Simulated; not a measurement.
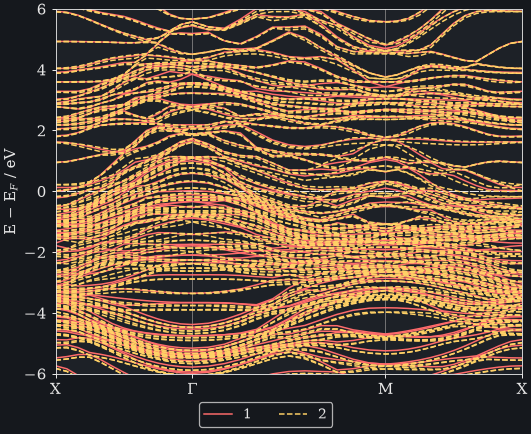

Band structures of a (100) slab cut from ZrIr$_{3}$ (Pm-3m), ended by ZrIr above and Ir below, 12 atoms in the cell, by two methods on the same cell. Each is counted from its own Fermi level.

Which curve is which? The methods: PBE+SOC, PBE.

1 is PBE; 2 is PBE+SOC. PBE gives a metal and PBE+SOC gives a metal. Spin-orbit coupling splits levels that are degenerate without it.

Settings. PBE: DFT PBE, scalar-relativistic, plane waves, PAW, no spin polarisation, 9×9×1 k mesh, 420 eV cutoff, Gaussian smearing of 0.1 eV. PBE+SOC: DFT PBE, spin-orbit coupling, plane waves, PAW, 9×9×1 k mesh, 420 eV cutoff, Gaussian smearing of 0.1 eV.

Timing: of two timed runs behind this (inputs of 12 atoms), the shorter took 2.3 min of wall time and the longer 24 min, on 4 threads of Arm Neoverse V1. The hosts were shared with other jobs. The program was a development build.
